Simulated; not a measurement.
Ge (P6_3/mmc, No. 194): coordinates from a relaxation with DFT, RPBE, plane waves (420 eV) with PAW, scalar-relativistic; the starting structure was generated, so it need not be a known form of this composition.

```
CELL_PARAMETERS angstrom
3.04374 0.00000 0.00000
-1.52187 2.63596 0.00000
0.00000 0.00000 9.98047
ATOMIC_POSITIONS crystal
Ge 0.00000 0.00000 0.00000
Ge 0.00000 0.00000 0.50000
Ge 0.33333 0.66667 0.25000
Ge 0.66667 0.33333 0.75000
```

What will a dark-field STEM-like image along [210] show? Simulated incoherent Z contrast: every atom adds Z^1.7 spread by a probe of 0.87 Å full width; channelling and multiple scattering are left out. The probe carries 15 % of its weight in a tail 2.5 times as wide. Shot noise was added.

Answer. The columns repeat on a rectangular net of 1.52 × 2.50 Å (plane group p2mm). All columns are alike (Ge). The shortest distance between visible columns is 1.52 Å in projection. Along the beam the structure repeats every 5.27 Å (by the cell; the image doesn't show it).

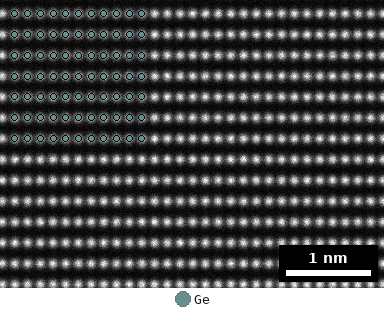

The simulated image, with the columns of the model marked in one corner.

The RPBE relaxation behind this (4 atoms in its input) took 17 s on 2 threads of Arm Neoverse V2. The host was shared with other jobs. The program was a development build.
